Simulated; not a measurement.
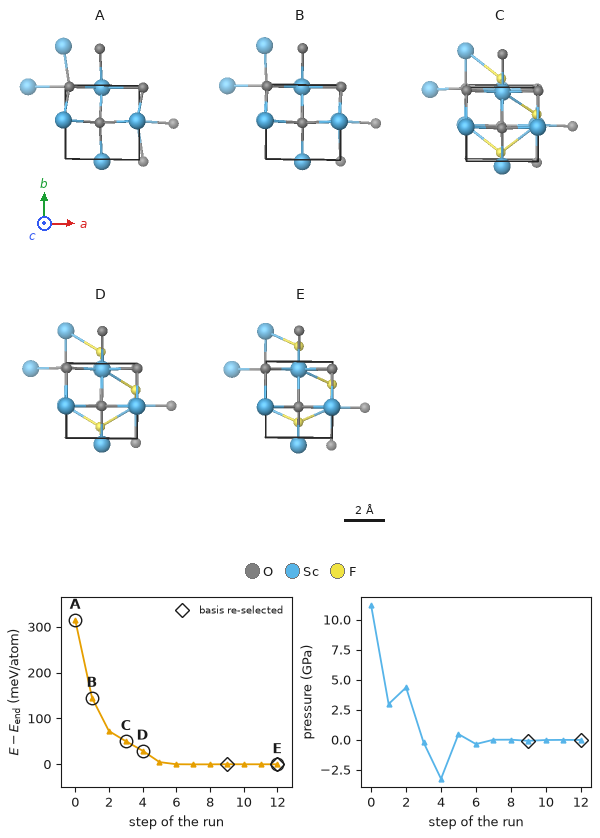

Frames of a relaxation of crystalline ScOF (built on the PbFCl type type), marked on the history of the run. A ball-and-stick model of the cell of the calculation, reduced to other axes, seen along the c axis. Lengths and directions refer to the drawn axes.

Case: shaken.

Method: DFT, PBEsol, plane waves, PAW. Settings: plane-wave cutoff 420 eV; k-point mesh 6 × 6 × 4; occupations fermi dirac; smearing width 0.05 eV; no spin polarisation; cell and atoms relaxed; force threshold 0.01 eV/Å; at most 120 steps.

Describe the path.

Answer. After 10 accepted moves (12 points after the start) the energy has fallen by 315 meV per atom. Largest force component: 3.9 eV/Å at the start, 0.0015 eV/Å at the end. Pressure: 11.19 GPa at the start and −0.01 GPa at the end. The SCF was repeated twice at an unchanged geometry on a basis and grid sized afresh for the cell, which shifted the energy by 0.3 meV per atom at most. An F atom moves most relative to the cell: 0.75 Å along +b. Largest moves by element: F 0.75 Å, Sc 0.50 Å, O 0.37 Å. The volume changes by −5.8 %, with a 3.749 → 3.384 Å (−9.7 %), b 3.755 → 3.861 Å (+2.8 %), c 4.992 → 5.063 Å (+1.4 %), α 90.7° → 90.0°, β 90.3° → 90.0°, γ 90.7° → 90.0°. Among the contacts that change: F–Sc 3.065 → 2.240 Å, F–Sc 2.948 → 2.240 Å, F–Sc 2.873 → 2.240 Å, F–Sc 2.780 → 2.240 Å. New near contacts form, among them: F–Sc (2.78 → 2.24 Å), F–Sc (2.87 → 2.24 Å), F–Sc (2.95 → 2.24 Å), F–Sc (3.06 → 2.24 Å). Among the angles between lasting bonds that change: O–Sc–F 106.8° → 145.8°, O–Sc–F 107.3° → 79.3°, O–Sc–F 106.4° → 79.3°. The space group (tolerance 0.01 Å) goes from P1 (No. 1) to Pmn2_1 (No. 31). Energy changes below include the shifts from bases selected anew. From step 0 to 1: an O atom moves most (0.20 Å), volume +1.4 %, energy −170 meV per atom. From step 1 to 3: an F atom moves most (0.33 Å), volume −4.0 %, energy −94.5 meV per atom. From step 3 to 4: an F atom moves most (0.20 Å), volume +0.8 %, energy −20.8 meV per atom. From step 4 to 12: an F atom moves most (0.24 Å), volume −4.0 %, energy −29.6 meV per atom.

```
step  E − E(0), meV/atom  largest force component, eV/Å  pressure, GPa  volume, Å³/atom                      note
   0                0.00                         3.9039          11.19           11.711                          
   1             -170.40                         1.7862           2.98           11.869                          
   2             -242.71                         0.8025           4.36           11.294                          
   3             -264.92                         0.5419          -0.21           11.394                          
   4             -285.76                         0.3815          -3.25           11.491                          
   5             -310.62                         0.3810           0.47           11.069                          
   6             -315.32                         0.0613          -0.36           11.066                          
   7             -315.55                         0.0270           0.00           11.034                          
   8             -315.55                         0.0049           0.01           11.037                          
   9             -315.26                         0.0049          -0.09           11.037  same geometry, new basis
  10             -315.39                         0.0032          -0.02           11.027                          
  11             -315.40                         0.0015          -0.01           11.026                          
  12             -315.37                         0.0015          -0.01           11.026  same geometry, new basis
```

Cost: the PBEsol relaxation behind this (6 atoms in its input) took 54 s of wall time on 2 threads of Intel Xeon Platinum 8488C (Sapphire Rapids), with a peak memory of 0.48 GiB. Launch command: `dft run input.yaml --threads 2 --pin off --max-ram 2211MiB --backend cpu --events-out ev --progress --plain --runs-dir out`. The host was shared, so the time is rough. The program was a development build.
